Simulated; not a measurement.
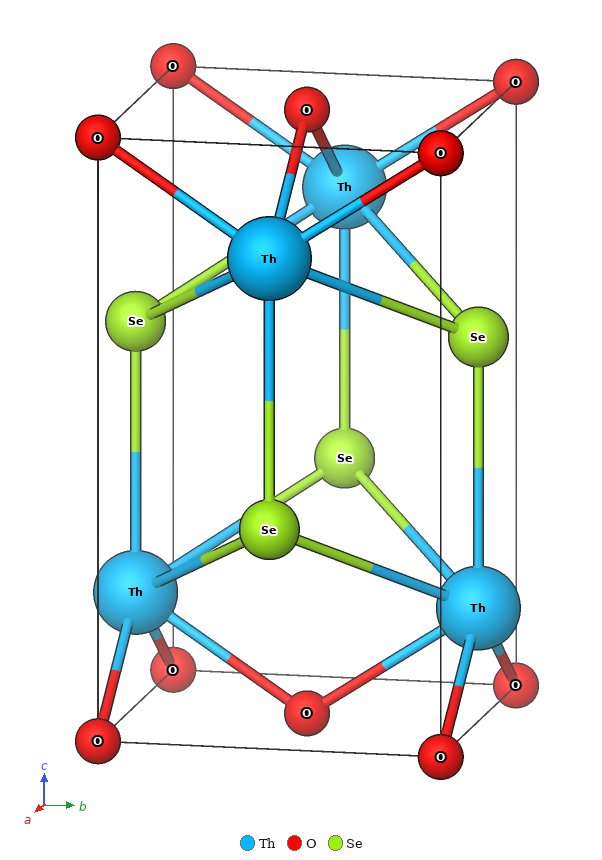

The crystal in a ball-and-stick representation, seen slightly off an axis. The frame is the conventional unit cell; atoms at its boundary are shown with their periodic copies. Cell: a = 4.04 Å, b = 4.04 Å, c = 7.10 Å, α = 90.00°, β = 90.00°, γ = 90.00°.

Source of the structure: a structure type known for this compound. Earlier steps of the study may have refined or changed the cell and positions. The program was used for an electronic-structure calculation on it.

### Give a description of the structure.

It has the composition ThSeO. Space group: P4/nmm (No. 129). Lattice: primitive tetragonal. Its structure type: PbFCl type. It has 6 atoms to the cell (2 Th, 2 Se, 2 O).

Theory: DFT PBE, scalar-relativistic, plane waves, PAW. Numerical settings: E_cut = 420 eV, k-point mesh 8×8×4, Gaussian smearing of 0.05 eV, no spin polarisation.

### Is it conducting or gapped at this level?

A semiconductor at this level, with a gap of 0.79 eV, direct.

### What does a Bader analysis give?

Th +2.43 e; Se -1.10 e; O -1.32 e.

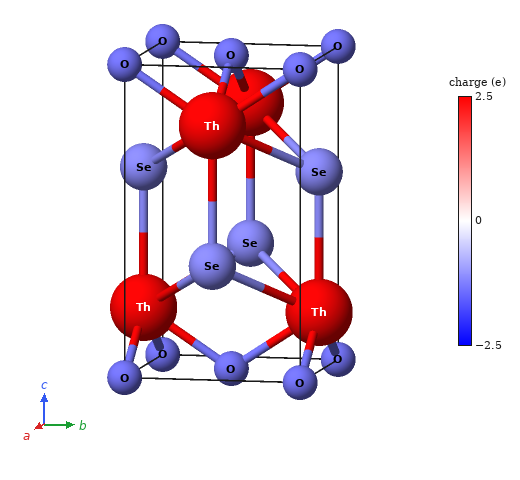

The atoms coloured by those charges. The run's cell of 6 atoms is drawn.

### Has the structure come to rest?

Yes. All forces vanish to within 0.01 eV/Å. The pressure is 0.0 GPa, close to zero.

A run of the PBE single point behind this (6 atoms in its input) needed 23 s of wall time on 4 threads of Arm Neoverse V2, with a peak memory of 0.78 GiB. Launch command: `dft run input.yaml --threads 4 --pin off --max-ram 6144MiB --backend cpu --events-out ev --progress --plain --runs-dir out`. The host was shared with other jobs. The program was a development build.
